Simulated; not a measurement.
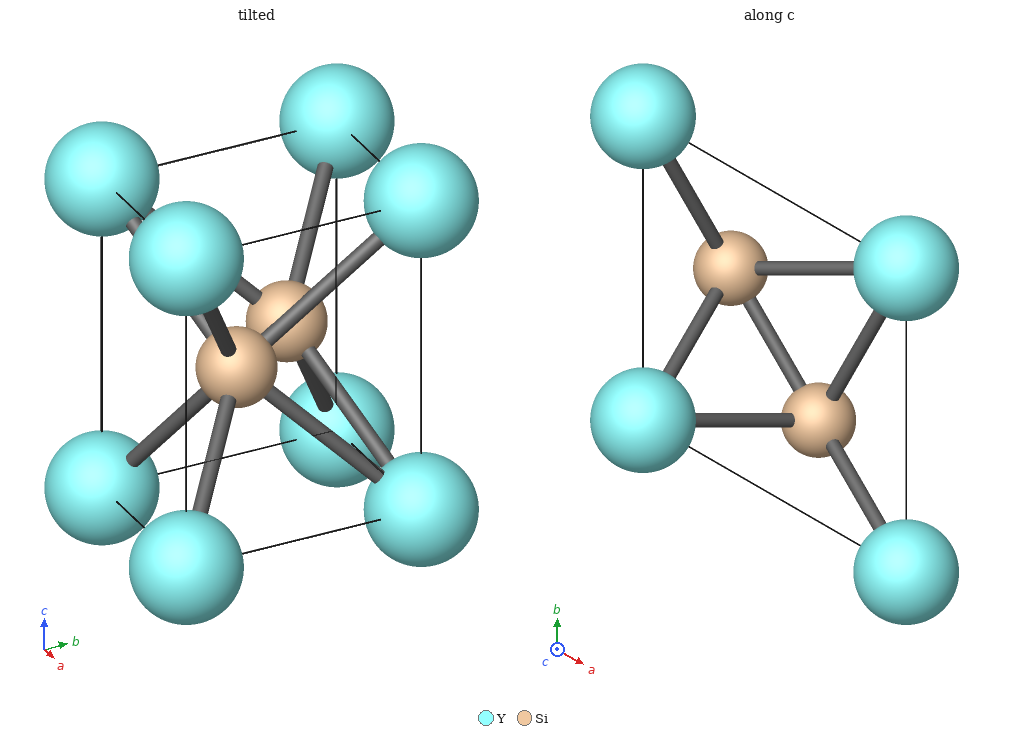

An orthographic ball-and-stick view of the structure, slightly off an axis and along the c axis. The wireframe shows the conventional unit cell. Cell: a = 4.11 Å, b = 4.11 Å, c = 3.96 Å, α = 90.00°, β = 90.00°, γ = 120.00°.

The model was built from a structure type known for this compound. Earlier steps of the study may have refined or changed the cell and positions. It was run through an electronic-structure code as a DFT input.

Q: State composition, symmetry and coordination.

A: It has the composition YSi₂. Space group: P6/mmm (No. 191). Lattice: primitive hexagonal. In terms of structure types, this is AlB₂ type. In the cell are 1 Y, 2 Si, which makes 1 formula unit. Around each Y lie twelve Si at about 3.1 Å. Si is surrounded by six Y and three Si (about 3.1 Å to Y, 2.4 Å to Si). The bonds build a three-dimensional framework.

The calculation used an electronic-structure code, DFT PBE, scalar-relativistic, plane waves, PAW, with an energy cutoff of 420 eV, k-point mesh 10×10×8, Gaussian smearing of 0.05 eV, no spin polarisation.

Q: Does it come out as a metal, or with a gap?

A: No gap: in this calculation bands cross the Fermi level.

Q: What are the atomic charges by Bader's partition?

A: Y +1.54 e; Si -0.77 e.

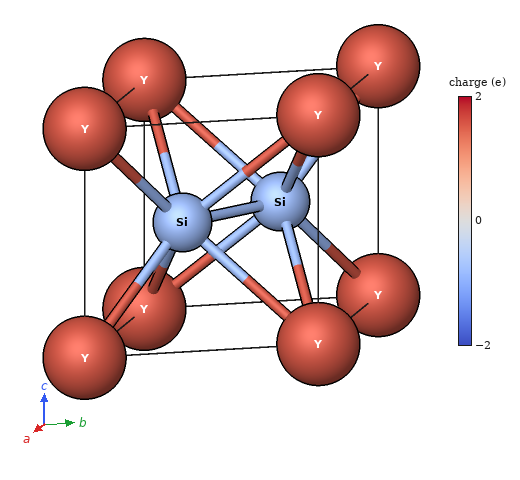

The atoms coloured by those charges. The run's cell of 3 atoms is drawn.

Q: Can this geometry be taken as optimised?

A: Yes. All forces vanish to within 0.01 eV/Å. The pressure is 0.0 GPa, close to zero.

The PBE single point behind this (3 atoms in its input) took 14 s of wall time on 2 threads of Arm Neoverse V1, with a peak memory of 0.39 GiB. The command was `dft run input.yaml --threads 2 --pin off --max-ram 2662MiB --backend cpu --events-out ev --progress --plain --runs-dir out`. The host was shared, and the program was a development build.
